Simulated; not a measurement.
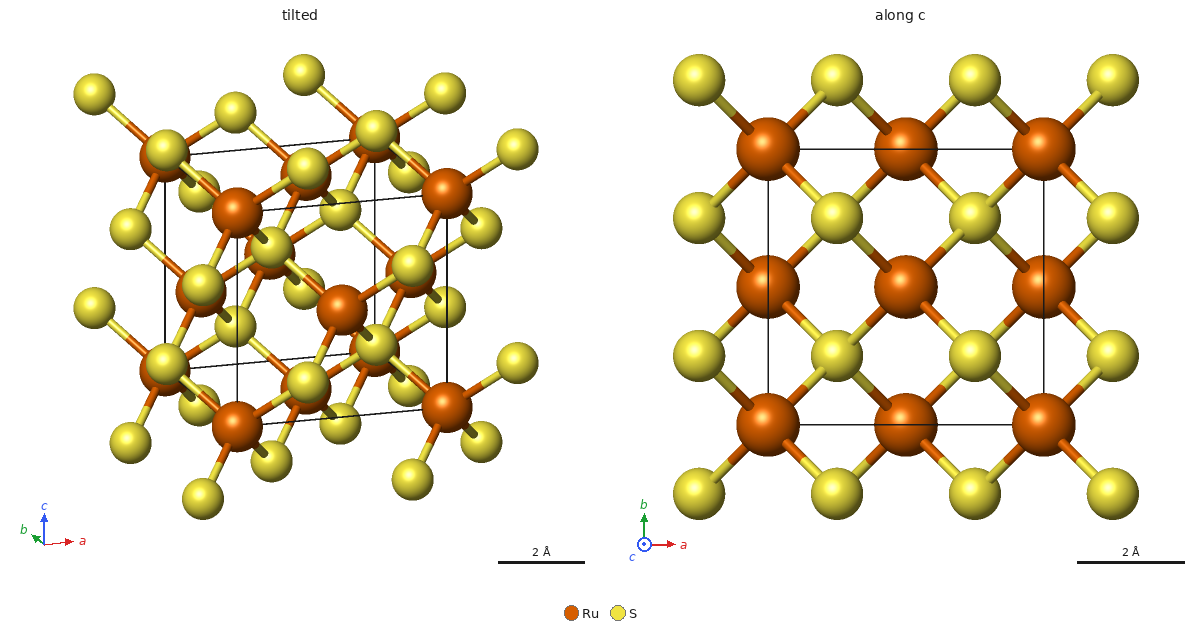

The image is a ball-and-stick drawing of a crystal, viewed slightly off an axis and along the c axis. The conventional unit cell is drawn as a box. A few atoms beyond the faces are included. Cell: a = 5.20 Å, b = 5.20 Å, c = 5.20 Å, α = 90.00°, β = 90.00°, γ = 90.00°.

Starting structure: a structure type filled with these elements by a generator (whether the compound takes this form wasn't checked). Earlier steps of the study, as a rule a relaxation of our own, may have changed the cell and positions, so they can lie some per cent off the listed ones. A calculation with the program used it as input.

Q: Notes on the structure:

A: The structure is one of RuS. The symmetry is that of F-43m (No. 216), on a face-centred cubic lattice. The prototype is zinc blende (sphalerite type). Atoms per cell: 8 (4 Ru, 4 S). The neighbours of Ru are four S in a tetrahedral arrangement at about 2.3 Å. S is coordinated by four Ru in a tetrahedral arrangement at about 2.3 Å. The bonds build a three-dimensional framework.

Method used: unnamed code, DFT PBE, scalar-relativistic, plane waves, PAW. It ran with plane-wave cutoff 420 eV, k-points about 0.21 Å⁻¹ apart, Gaussian smearing of 0.05 eV, no spin polarisation.

Q: Metal or not?

A: No gap: in this calculation bands cross the Fermi level.

Q: What does a Bader analysis give?

A: Ru +0.49 e; S -0.49 e.

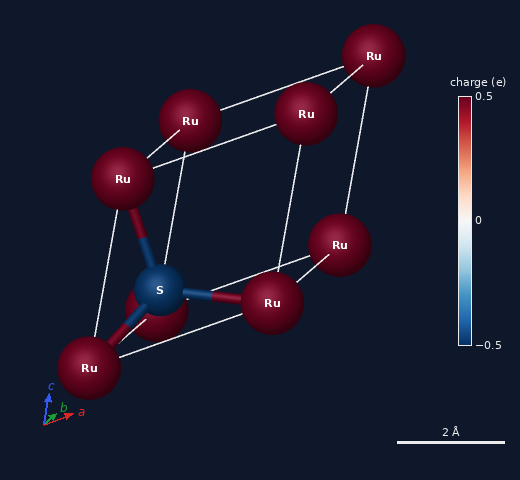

The atoms coloured by those charges. The run's cell of 2 atoms is drawn, so axes and origin can differ from the first picture.

Q: Is this the optimised geometry for these settings?

A: Yes. All forces vanish to within 0.01 eV/Å. The pressure is 0.0 GPa, close to zero.

Timing: the PBE single point behind this (2 atoms in its input) took 13 s on 2 threads of Arm Neoverse V2, with a peak memory of 0.32 GiB. Launch command: `dft run input.yaml --threads 2 --pin off --max-ram 2662MiB --backend cpu --events-out ev --progress --plain --runs-dir out`. The host was shared, so the time is rough. The program was a development build.
